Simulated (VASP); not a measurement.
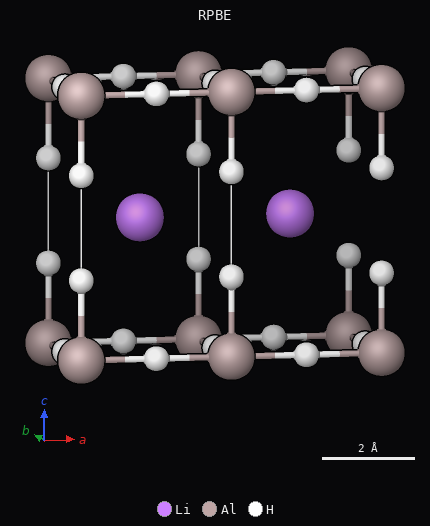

A crystal of LiAlH$_{4}$ (a generated structure, set up in P4/mmm), relaxed (cell and atoms) with several functionals. The picture shows the result with RPBE. Style: ball-and-stick. Shown: the cell of the calculation, repeated 2 × 1 × 1 with one cell outlined, slightly off an axis.

Computed with VASP 6.6.1: VASP PAW PBE potentials, recommended; VASP PAW LDA potentials, recommended (each functional with its own set). Settings: plane-wave cutoff 600 eV; k-point mesh 6 × 6 × 4; occupations fermi-dirac; smearing width 0.05 eV; no spin polarisation.

| functional | volume (Å³/atom) | a (Å) | c (Å) |
| --- | --- | --- | --- |
| RPBE | 10.854 | 3.349 | 5.807 |
| BLYP | 10.764 | 3.331 | 5.820 |
| rev-vdW-DF2 | 10.523 | 3.305 | 5.780 |
| optB88-vdW | ? | ? | ? |
| AM05 | 10.634 | 3.331 | 5.751 |
| PW91 | 10.542 | 3.313 | 5.762 |
| LDA | 10.143 | 3.276 | 5.670 |
| vdW-DF-cx | 10.519 | 3.305 | 5.779 |
| PBEsol | 10.428 | 3.306 | 5.725 |
| revPBE | 10.825 | 3.347 | 5.797 |

Q: Fill in the missing row.

A: With optB88-vdW the volume falls between PBEsol (10.428) and vdW-DF-cx (10.519). The calculation gives 10.464 Å³/atom (a = 3.297 Å, c = 5.777 Å). Left out of the table: PBE, which met the thresholds at the start cell and never moved. In order of volume: LDA < PBEsol < optB88-vdW < vdW-DF-cx ≈ rev-vdW-DF2 < PW91 < AM05 < BLYP < revPBE < RPBE; the spread is 7.0 %.

Time and hardware: 10 timed runs behind this (inputs of 6 atoms) took 38 s to 2.5 min of wall time each (median 49 s), on one MPI rank of Intel Xeon Platinum 8488C (Sapphire Rapids). Among them: PW91 cell relaxation, 38 s; RPBE cell relaxation, 43 s; BLYP cell relaxation, 81 s; optB88-vdW cell relaxation, 2.5 min. The times give a sense of scale, and aren't a controlled comparison. The hosts were shared, so the times are rough.
